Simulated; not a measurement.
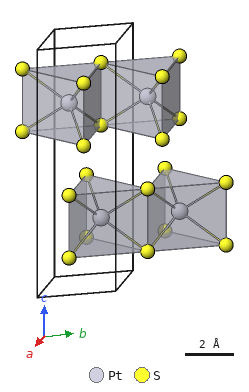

This is the input geometry for a relaxation of solid PtS2 (a generated structure, set up in P6_3/mmc). Style: polyhedral. Shown: the cell of the calculation, repeated 1 × 2 × 1 with one cell outlined, slightly off an axis.

These are results of DFT PBE, scalar-relativistic, plane waves, PAW, not measurements.

Input
```yaml
crystal:
  lattice:
    - [3.5032257602, 0.0, 0.0]
    - [-1.7516128801, 3.0338825035, 0.0]
    - [0.0, 0.0, 10.8728540833]
  atoms:
    - { symbol: Pt, position: [0.3333333333, 0.6666666667, 0.25] }
    - { symbol: Pt, position: [0.6666666667, 0.3333333333, 0.75] }
    - { symbol: S, position: [0.3333333333, 0.6666666667, 0.6234916006] }
    - { symbol: S, position: [0.6666666667, 0.3333333333, 0.1234916006] }
    - { symbol: S, position: [0.3333333333, 0.6666666667, 0.8765083994] }
    - { symbol: S, position: [0.6666666667, 0.3333333333, 0.3765083994] }
basis:
  ecutwfc: 420
kpoints:
  mp_grid: { grid: [12, 12, 4] }
hamiltonian:
  xc: pbe
scf:
  occupations: { method: gaussian, width: 0.1 }
output:
  forces: true
  stress: true
  eigenvalues: true
relax:
  adjacent_minimum: "off"
  f_tol: 0.01
  max_steps: 80
  cell: { stress_tol: 0.05 }
```

Command:
```bash
dft run input.yaml --threads 1 --pin off --max-ram 2560MiB --backend cpu --events-out ev --progress --plain --runs-dir out
```

What does the optimiser find from here?

The largest moves relative to the cell, 0.022 Å, are those of S3, S4, S5 and S6. S3 goes along +c. Pt stays in place. Cell: a = b 3.503 → 3.511 Å (+0.2 %), c 10.873 → 11.079 Å (+1.9 %). Volume +2.3 %. Among the contacts that change: Pt1–S4 2.446 → 2.452 Å. The space group stays P6_3/mmc (No. 194). After 2 accepted moves (3 points after the start) the energy has fallen by 6.7 meV per cell of the calculation. Largest force component: 0.088 eV/Å at the start, 0.0051 eV/Å at the end. Pressure: 1.07 GPa at the start and 0.00 GPa at the end. The SCF was repeated once at an unchanged geometry on a basis and grid sized afresh for the cell, which shifted the energy by 0.5 meV per cell of the calculation at most.

History of the run:

| step | E − E(0), meV/atom | largest force component, eV/Å | pressure, GPa | volume, Å³/atom | note |
| --- | --- | --- | --- | --- | --- |
| 0 | 0.00 | 0.0884 | 1.07 | 19.260 |  |
| 1 | -0.96 | 0.0026 | -0.20 | 19.776 |  |
| 2 | -1.03 | 0.0052 | 0.00 | 19.709 |  |
| 3 | -1.12 | 0.0051 | 0.00 | 19.709 | same geometry, new basis |

The structure at the end:

```
Pt S
1.0
     3.51074    0.00000    0.00000
    -1.75537    3.04039    0.00000
     0.00000    0.00000   11.07860
Pt S
2 4
Direct
  0.33333 0.66667 0.25000
  0.66667 0.33333 0.75000
  0.33333 0.66667 0.62547
  0.66667 0.33333 0.12547
  0.33333 0.66667 0.87453
  0.66667 0.33333 0.37453
```

After the run, drawn alike:

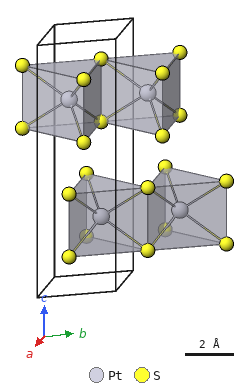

Limits of the set-up: without a dispersion correction the spacing of layers or molecules that only dispersion holds together is unreliable.

Cost: the PBE cell relaxation behind this (6 atoms in its input) took 47 s (wall time) on one thread of Arm Neoverse V2, with a peak memory of 0.47 GiB. The host was shared, so the time is rough. The program was a development build.
